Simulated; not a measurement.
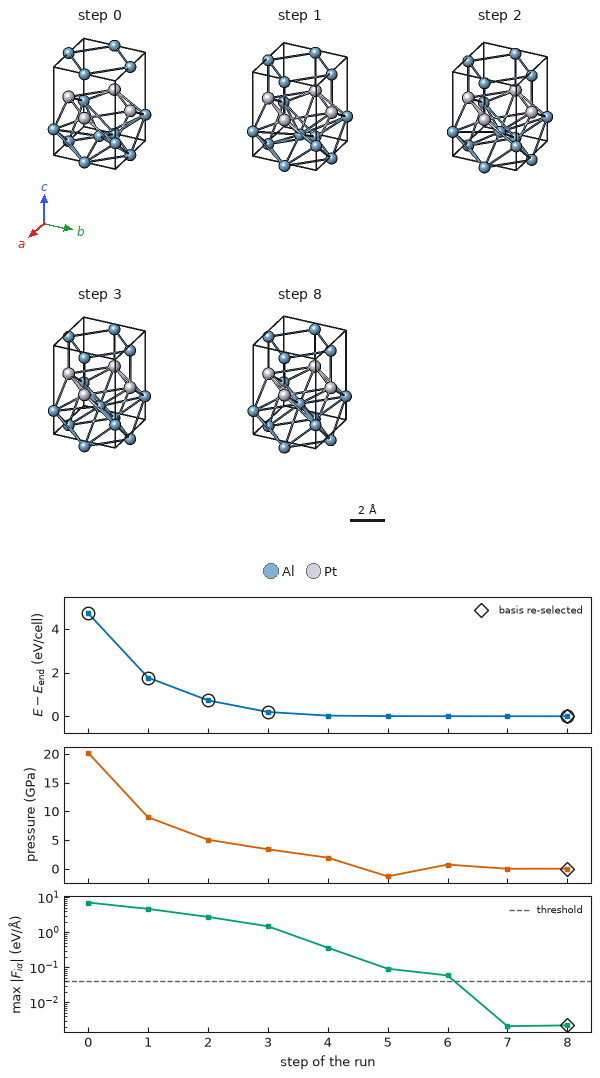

Frames of a relaxation of a crystal of Al2Pt (a generated structure, set up in P4mm) (coarse preliminary run), marked on the history of the run. The picture is a ball-and-stick view of the cell of the calculation, seen from a free direction.

Method: DFT PBE, scalar-relativistic, plane waves, PAW.

The input:
```yaml
crystal:
  lattice:
    - [4.06269346, 0.0, 0.0]
    - [0.0, 4.06269346, 0.0]
    - [0.0, 0.0, 5.89409721]
  atoms:
    - { symbol: Al, position: [0.5, 0.5, 0.13457032] }
    - { symbol: Al, position: [0.0, 0.0, 0.29266003] }
    - { symbol: Al, position: [0.5, 0.0, 0.99623511] }
    - { symbol: Al, position: [0.0, 0.5, 0.99623511] }
    - { symbol: Pt, position: [0.5, 0.0, 0.49874844] }
    - { symbol: Pt, position: [0.0, 0.5, 0.49874844] }
basis:
  ecutwfc: 420
kpoints:
  mp_grid: { grid: [4, 4, 4] }
hamiltonian:
  xc: pbe
scf:
  occupations: { method: gaussian, width: 0.1 }
  lower_state_search: "off"
output:
  forces: true
  stress: true
  eigenvalues: true
relax:
  adjacent_minimum: "off"
  f_tol: 0.04
  max_steps: 70
  cell: { stress_tol: 0.4 }
```

Command:
```bash
dft run input.yaml --threads 1 --pin off --max-ram 2560MiB --backend cpu --events-out ev --progress --plain --runs-dir out
```

> What happens along the run?

The largest move relative to the cell is that of Al1, 0.76 Å along +c. By element the largest moves are Al 0.76 Å, Pt 0.11 Å. The drawn cell changes as follows: a = b 4.063 → 4.101 Å (+0.9 %), c 5.894 → 5.980 Å (+1.4 %); the volume changes by +3.4 %. Near-neighbour distances that change, for instance: Al1–Al3 2.189 → 2.845 Å, Al3–Pt5 2.932 → 2.477 Å, Al1–Pt5 2.955 → 2.559 Å, Al2–Pt5 2.367 → 2.559 Å. Bond angles that change, for instance: Al2–Pt5–Al2 118.2° → 106.5°, Al2–Pt5–Pt6 127.4° → 124.5°. The space group stays P4mm (No. 99). The energy falls by 4.716 eV per cell of the calculation in 7 accepted moves (8 points after the start). Largest force component: 7.1 eV/Å at the start, 0.0022 eV/Å at the end. The pressure goes from 20.21 to 0.02 GPa. The SCF was repeated once at an unchanged geometry on a basis and grid sized afresh for the cell, which shifted the energy by 1.5 meV per cell of the calculation at most. Cost: 34 s on 1 thread of Intel(R) Xeon(R) Processor @ 2.70GHz (shared host), peak memory 0.37 GiB. Energy changes below include the shifts from bases selected anew. From step 0 to 1: Al atoms move most (0.17 Å), volume +0.6 %, energy −2.945 eV per cell of the calculation. From step 1 to 2: Al1 moves most (0.19 Å), volume +0.7 %, energy −1.042 eV per cell of the calculation. From step 2 to 3: Al1 moves most (0.20 Å), volume −1.7 %, energy −0.533 eV per cell of the calculation. From step 3 to 8: Al1 moves most (0.17 Å), volume +3.8 %, energy −0.196 eV per cell of the calculation.

```json
{"step": "0", "E − E(0), meV/atom": "0.00", "largest force component, eV/Å": "7.0862", "pressure, GPa": "20.21", "volume, Å³/atom": "16.214", "note": ""}
{"step": "1", "E − E(0), meV/atom": "-490.89", "largest force component, eV/Å": "4.6645", "pressure, GPa": "8.97", "volume, Å³/atom": "16.305", "note": ""}
{"step": "2", "E − E(0), meV/atom": "-664.53", "largest force component, eV/Å": "2.7562", "pressure, GPa": "5.07", "volume, Å³/atom": "16.425", "note": ""}
{"step": "3", "E − E(0), meV/atom": "-753.34", "largest force component, eV/Å": "1.4899", "pressure, GPa": "3.40", "volume, Å³/atom": "16.149", "note": ""}
{"step": "4", "E − E(0), meV/atom": "-781.04", "largest force component, eV/Å": "0.3649", "pressure, GPa": "1.94", "volume, Å³/atom": "16.480", "note": ""}
{"step": "5", "E − E(0), meV/atom": "-784.78", "largest force component, eV/Å": "0.0919", "pressure, GPa": "-1.31", "volume, Å³/atom": "16.949", "note": ""}
{"step": "6", "E − E(0), meV/atom": "-785.46", "largest force component, eV/Å": "0.0591", "pressure, GPa": "0.73", "volume, Å³/atom": "16.677", "note": ""}
{"step": "7", "E − E(0), meV/atom": "-785.68", "largest force component, eV/Å": "0.0021", "pressure, GPa": "0.01", "volume, Å³/atom": "16.762", "note": ""}
{"step": "8", "E − E(0), meV/atom": "-785.93", "largest force component, eV/Å": "0.0022", "pressure, GPa": "0.02", "volume, Å³/atom": "16.762", "note": "same geometry, new basis"}
```

Limits of the set-up: the k-point mesh may be coarse for a cell with partly filled bands.
